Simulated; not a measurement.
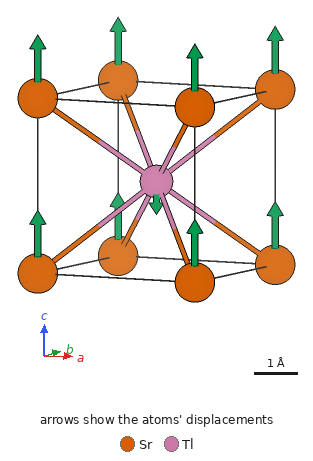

One vibrational mode of crystalline SrTl (a generated structure) at the zone centre. The green arrows give the relative displacements of the atoms. The picture is a ball-and-stick view of the cell of the calculation, seen from a free direction.

Method: DFT PBE, scalar-relativistic, plane waves, PAW. Settings: plane-wave cutoff 420 eV; k-point mesh 14 × 14 × 14; occupations fermi dirac; smearing width 0.15 eV; no spin polarisation.

The frequencies depend somewhat on the k-mesh and the smearing.

Describe the mode and give its frequency.

This is the T₁u mode (triply degenerate; one member of the set is drawn) at 10.6 meV, the only optical level, infrared-active by symmetry. The Sr sublattice moves against the Tl sublattice, along c; the kinetic energy is shared as Sr 70 %, Tl 30 %. In this calculation the crystal has no gap, so free carriers would screen its infrared response.

Cost: the PBE phonon run behind this took 19 min of wall time on one thread of Arm Neoverse V2, with a peak memory of 1.6 GiB. The host was shared with other jobs. The program was a development build.
